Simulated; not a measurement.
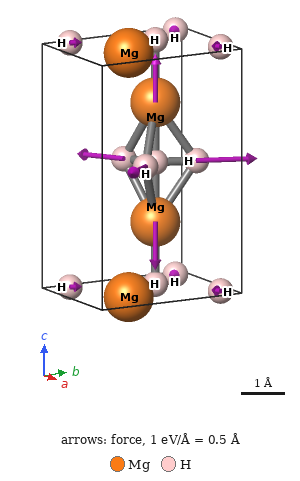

Starting geometry of solid Mg3H8 (a generated structure, set up in P-6m2) (coarse preliminary run) with the computed forces as purple arrows. A ball-and-stick model of the cell of the calculation, seen slightly off an axis.

All numbers below come from an electronic-structure code, DFT PBE, scalar-relativistic, plane waves, PAW.

Input file:
```yaml
crystal:
  lattice:
    - [4.80602844, 0.0, 0.0]
    - [-2.40301422, 4.16214272, 0.0]
    - [0.0, 0.0, 5.77535588]
  atoms:
    - { symbol: Mg, position: [0.33333333, 0.66666667, 0.74450327] }
    - { symbol: Mg, position: [0.33333333, 0.66666667, 0.25549673] }
    - { symbol: Mg, position: [0.66666667, 0.33333333, 0.0] }
    - { symbol: H, position: [0.45474908, 0.54525092, 0.5] }
    - { symbol: H, position: [0.45474908, 0.90949815, 0.5] }
    - { symbol: H, position: [0.09050185, 0.54525092, 0.5] }
    - { symbol: H, position: [0.33333333, 0.66666667, 0.5] }
    - { symbol: H, position: [0.08125192, 0.91874808, 0.0] }
    - { symbol: H, position: [0.08125192, 0.16250384, 0.0] }
    - { symbol: H, position: [0.83749616, 0.91874808, 0.0] }
    - { symbol: H, position: [0.33333333, 0.66666667, 0.0] }
basis:
  ecutwfc: 420
kpoints:
  mp_grid: { grid: [6, 6, 4] }
hamiltonian:
  xc: pbe
scf:
  occupations: { method: gaussian, width: 0.1 }
  lower_state_search: "off"
output:
  forces: true
  stress: true
  eigenvalues: true
relax:
  adjacent_minimum: "off"
  f_tol: 0.04
  max_steps: 70
  cell: { stress_tol: 0.4 }
```

Command:
```bash
dft run input.yaml --threads 1 --pin off --max-ram 2560MiB --backend cpu --events-out ev --progress --plain --runs-dir out
```

What follows when this structure is relaxed?

It isn't relaxed: the largest force vector, on H atoms, is 3.01 eV/Å. The final displacements follow the starting forces only in part (cosine between the two patterns 0.45). The largest moves relative to the cell, 0.63 Å, are those of H8, H9 and H10. H10 goes along [−2 −1 0]. By element the largest moves are H 0.63 Å, Mg 0.18 Å. The volume changes by −0.4 %, with a = b 4.806 → 4.116 Å (−14.4 %), c 5.775 → 7.843 Å (+35.8 %). Among the contacts that change: Mg1–H11 1.476 → 2.188 Å, Mg3–H10 2.506 → 2.058 Å, Mg1–H4 1.737 → 2.126 Å, Mg1–H7 1.412 → 1.734 Å. New near contacts form: Mg3–H10 (2.51 → 2.06 Å), Mg3–H8 (2.51 → 2.06 Å), Mg3–H9 (2.51 → 2.06 Å). The space group stays P-6m2 (No. 187). The energy falls by 392 meV per atom in 12 accepted moves (14 points after the start). The largest force component goes from 3 to 0.023 eV/Å. Pressure: 16.11 GPa at the start and 0.15 GPa at the end. The SCF was repeated twice at an unchanged geometry on a basis and grid sized afresh for the cell, which shifted the energy by 7.8 meV per atom at most.

Time and hardware: the PBE cell relaxation behind this (11 atoms in its input) took 1.8 min of wall time on one thread of Arm Neoverse V1, with a peak memory of 0.35 GiB. The host was shared with other jobs. The program was a development build.
